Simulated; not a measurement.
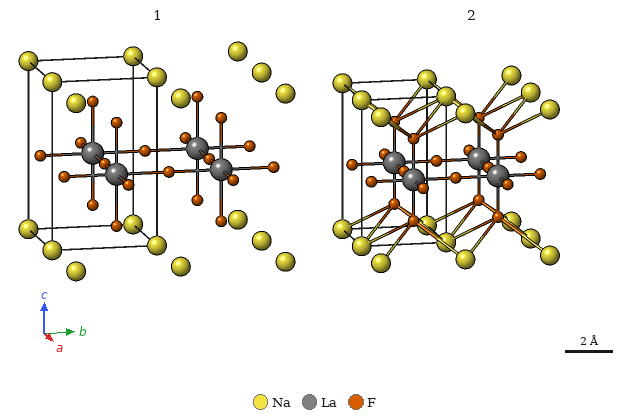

Two geometries of a crystal of NaLaF4 (built on the RbAlF4-123 type type), drawn at one scale. One is the start of a relaxation, the other its converged end. Style: ball-and-stick. Shown: the cell of the calculation, repeated 2 × 2 × 1 with one cell outlined, slightly off an axis.

Theory: DFT, PBEsol, plane waves, PAW. (plane-wave cutoff 420 eV; k-point mesh 6 × 6 × 4; occupations fermi dirac; smearing width 0.03 eV; no spin polarisation; cell and atoms relaxed; force threshold 0.01 eV/Å; at most 120 steps)

**Which geometry has the lower energy?**

Structure 1 is the relaxed one. After 15 accepted moves (19 points after the start) the energy has fallen by 2531 meV per atom. Largest force component: 16 eV/Å at the start, 0.00069 eV/Å at the end. The pressure goes from 100.21 to 0.00 GPa. At 4 points the geometry stayed and the basis and grid were re-selected for the new cell (energy shift of 184 meV per atom at most each time). The largest moves relative to the cell, 0.19 Å, are those of F atoms. Na and La stay in place. Cell: a = b 3.713 → 4.601 Å (+23.9 %), c 6.387 → 7.358 Å (+15.2 %). Volume +76.8 %. Among the contacts that change: F–Na 2.973 → 3.548 Å, F–La 1.799 → 2.263 Å, F–La 1.856 → 2.300 Å. The space group stays P4/mmm (No. 123).

The PBEsol relaxation behind this (6 atoms in its input) took 72 s on 2 threads of Arm Neoverse V1, with a peak memory of 0.48 GiB. Launch command: `dft run input.yaml --threads 2 --pin off --max-ram 2211MiB --backend cpu --events-out ev --progress --plain --runs-dir out`. The host was shared, and the program was a development build.
